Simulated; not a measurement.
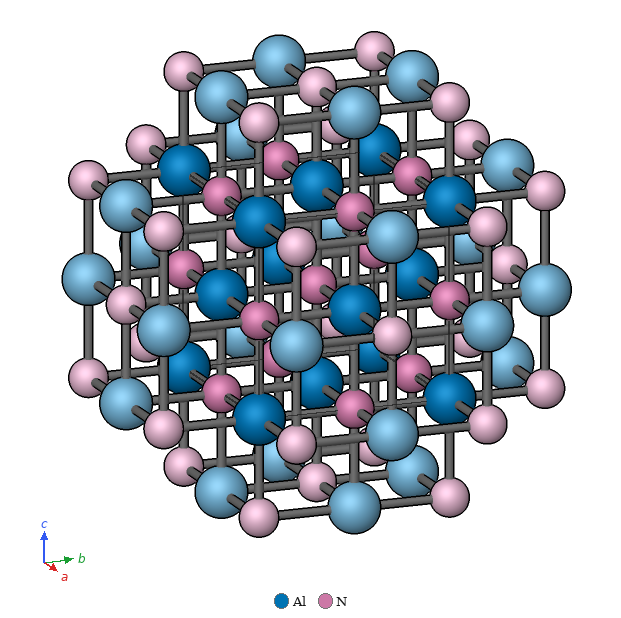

We look at a ball-and-stick model of the crystal slightly off an axis. The parallelepiped is the conventional unit cell. Periodic images bonded to atoms of the box are shown as well, in fainter colours.

AlN, rock salt (NaCl type), space group Fm-3m (No. 225), a = 4.038 Å, b = 4.038 Å, c = 4.038 Å, α = 90.00°, β = 90.00°, γ = 90.00°. Provenance: a structure type filled with these elements by a generator (whether the compound takes this form wasn't checked). Earlier steps of the study may have refined or changed the cell and positions. It was run through an electronic-structure code as a DFT input.

This one geometry was computed with an electronic-structure code (DFT, plane waves, PAW) at six levels of theory: PBE0, PBE, HSE06, r2SCANh, dielectric-dependent PBE0 (fraction 1/eps_inf of PBE) and r2SCAN0. It was relaxed beforehand with r2SCAN.

Which level gives the highest pressure at this volume, and what does that say about its equilibrium volume?

Answer. Highest: PBE (6.4 GPa), which points to the largest equilibrium volume. Lowest, with the smallest volume: r2SCAN0 (-5.0 GPa). Levels within 0.5 GPa of each other can't be told apart.

How does the band gap change with the level of theory?

Answer. PBE: a gap of 4.67 eV, indirect; HSE06: a gap of 6.08 eV, indirect; r2SCANh: a gap of 6.27 eV, indirect; dielectric-dependent PBE0 (fraction 1/eps_inf of PBE): a gap of 6.35 eV, indirect; PBE0: a gap of 6.83 eV, indirect; r2SCAN0: a gap of 7.40 eV, indirect.

Collect the results in a table.

Answer.
| level | cutoff (eV) | k-mesh of the run's cell | gap (eV) | pressure (GPa) |
| --- | --- | --- | --- | --- |
| PBE0 | 420 | 8×8×8 | 6.83 | -1.5 |
| PBE | 420 | 10×10×10 | 4.67 | 6.4 |
| HSE06 | 420 | 8×8×8 | 6.08 | -1.5 |
| r2SCANh | 500 | 8×8×8 | 6.27 | -2.0 |
| dielectric-dependent PBE0 (fraction 1/eps_inf of PBE) | 420 | 8×8×8 | 6.35 | 0.1 |
| r2SCAN0 | 500 | 8×8×8 | 7.40 | -5.0 |

Gaps are taken on the k-mesh or band path of each run.

Run times: 6 timed runs behind this (inputs of 2 atoms) took 1.1 to 59 s of wall time each (median 37 s), on 2 threads of Arm Neoverse N1. Of these: PBE band structure, 1.1 s; PBE0 single point, 34 s; HSE06 single point, 35 s; r2SCANh single point, 56 s; r2SCAN0 single point, 59 s. Launch command: `dft run input.yaml --threads 2 --pin off --max-ram 2211MiB --backend cpu --events-out ev --progress --plain --runs-dir out`. This isn't a like-for-like benchmark. The hosts were shared, and the program was a development build.
